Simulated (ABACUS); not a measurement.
**Geometry relaxation, with input and output: CuO (part 5 of 5)**

CuO (F-43m, 2 atoms in the cell); Kohn-Sham DFT of a periodic cell, PBE, PseudoDojo NC SR 0.4.1 PBE standard, no spin polarisation (ABACUS 3.10.1); cutoff 1360.57 eV, 7×7×7 k-mesh, fermi-dirac of 0.05 eV. The structure was built on a prototype by a generator; it need not be a known phase. It belongs to a series of runs on one base structure; here: pressure_kbar = 50.

Geometry of the input (Å; fractional positions):
```
0.0000  2.3273  2.3273
2.3273  0.0000  2.3273
2.3273  2.3273  0.0000
Cu 0.0000  0.0000  0.0000
O  0.2500  0.2500  0.2500
```

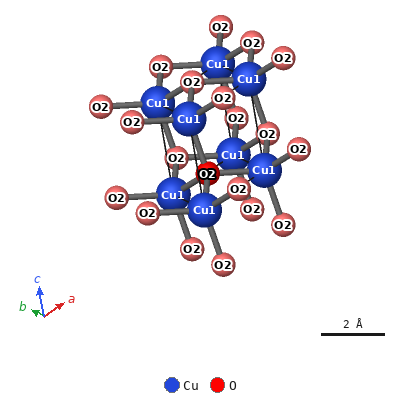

*The geometry at step 4 of the log (ball-and-stick view of the cell of the calculation, seen slightly off an axis; neighbours outside the cell are drawn fainter; atoms are numbered from 1 in the order of the input).*

## Trajectory as extended XYZ (Å, eV, eV/Å), 9 frames, from step=0 to step=8
```
2
Lattice="0.0000 2.3273 2.3273 2.3273 0.0000 2.3273 2.3273 2.3273 0.0000" Properties=species:S:1:pos:R:3:forces:R:3 step=0 energy=-5608.08828 pressure_GPa=-8.94
Cu    0.0000    0.0000    0.0000    0.0000   0.0000   0.0000
O     1.1636    1.1636    1.1636    0.0000   0.0000   0.0000
2
Lattice="0.0000 2.1997 2.1997 2.1997 0.0000 2.1997 2.1997 2.1997 0.0000" Properties=species:S:1:pos:R:3:forces:R:3 step=1 energy=-5608.05926 pressure_GPa=15.11
Cu    0.0000    0.0000    0.0000    0.0000   0.0000   0.0000
O     1.0998    1.0998    1.0998    0.0000   0.0000   0.0000
2
Lattice="0.0000 2.2788 2.2788 2.2788 0.0000 2.2788 2.2788 2.2788 -0.0000" Properties=species:S:1:pos:R:3:forces:R:3 step=2 energy=-5608.14335 pressure_GPa=-2.10
Cu    0.0000    0.0000    0.0000    0.0000   0.0000   0.0000
O     1.1394    1.1394    1.1394    0.0000   0.0000   0.0000
2
Lattice="0.0000 2.2441 2.2441 2.2441 0.0000 2.2441 2.2441 2.2441 -0.0000" Properties=species:S:1:pos:R:3:forces:R:3 step=3 energy=-5608.13693 pressure_GPa=4.37
Cu    0.0000    0.0000    0.0000    0.0000   0.0000   0.0000
O     1.1220    1.1220    1.1220    0.0000   0.0000   0.0000
2
Lattice="0.0000 2.2219 2.2219 2.2219 0.0000 2.2219 2.2219 2.2219 -0.0000" Properties=species:S:1:pos:R:3:forces:R:3 step=4 energy=-5608.10890 pressure_GPa=9.36
Cu    0.0000    0.0000    0.0000    0.0000   0.0000   0.0000
O     1.1109    1.1109    1.1109    0.0000   0.0000   0.0000
2
Lattice="0.0000 2.2539 2.2539 2.2539 0.0000 2.2539 2.2539 2.2539 -0.0000" Properties=species:S:1:pos:R:3:forces:R:3 step=5 energy=-5608.14331 pressure_GPa=2.39
Cu    0.0000    0.0000    0.0000    0.0000   0.0000   0.0000
O     1.1269    1.1269    1.1269    0.0000   0.0000   0.0000
2
Lattice="0.0000 2.2514 2.2514 2.2514 0.0000 2.2514 2.2514 2.2514 -0.0000" Properties=species:S:1:pos:R:3:forces:R:3 step=6 energy=-5608.14206 pressure_GPa=2.89
Cu    0.0000    0.0000    0.0000    0.0000   0.0000   0.0000
O     1.1257    1.1257    1.1257    0.0000   0.0000   0.0000
2
Lattice="-0.0000 2.2353 2.2353 2.2353 0.0000 2.2353 2.2353 2.2353 -0.0000" Properties=species:S:1:pos:R:3:forces:R:3 step=7 energy=-5608.12796 pressure_GPa=6.27
Cu    0.0000    0.0000    0.0000    0.0000   0.0000   0.0000
O     1.1176    1.1176    1.1176    0.0000   0.0000   0.0000
2
Lattice="-0.0000 2.2412 2.2412 2.2412 0.0000 2.2412 2.2412 2.2412 -0.0000" Properties=species:S:1:pos:R:3:forces:R:3 step=8 energy=-5608.13431 pressure_GPa=4.98
Cu    0.0000    0.0000    0.0000    0.0000   0.0000   0.0000
O     1.1206    1.1206    1.1206    0.0000   0.0000   0.0000
```

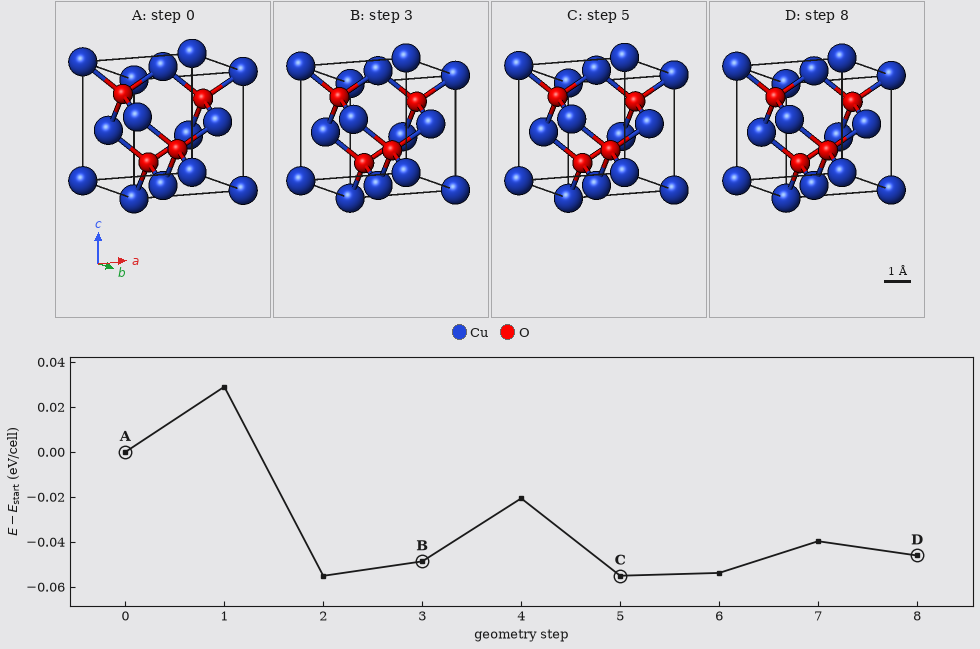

*Frames of the relaxation (ball-and-stick view of the cell 4 times as large as that of the calculation, set on its symmetry axes, seen at an oblique angle) above the curves, on which the letters mark them (steps are counted from 0).*

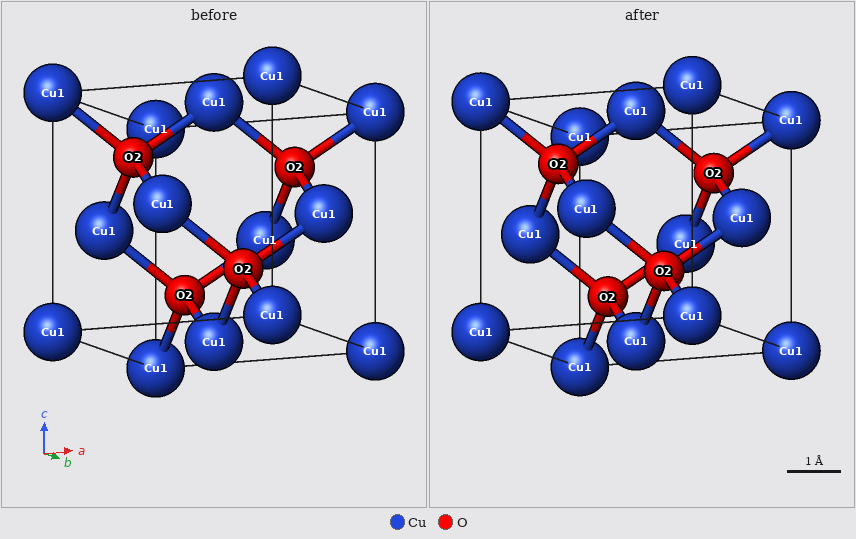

*Before (left) and after (right) the relaxation, at one scale (ball-and-stick view of the cell 4 times as large as that of the calculation, set on its symmetry axes, seen at an oblique angle).*

Over 8 geometry steps the energy falls by 46.0 meV per cell of the calculation. All forces vanish by symmetry, so only the cell relaxes. Pressure: −8.94 GPa at the start and 4.98 GPa at the end. No atom moves by more than 0.005 Å relative to the cell. Cell: a = b = c 4.655 → 4.482 Å (−3.7 %). Volume −10.7 %. Distances before and after: Cu1–O2 2.015 → 1.941 Å. The space group stays F-43m (No. 216). (Atoms are counted from 1 in the order of the input.)

Run time: the PBE cell relaxation behind this (2 atoms in its input) took 75 s (wall time) on 4 MPI ranks of Intel Xeon Platinum 8259CL (Skylake/Cascade Lake). Command: `OMP_NUM_THREADS=1 mpirun -np 4 abacus > log`. The host was shared with other jobs, which can slow a run.
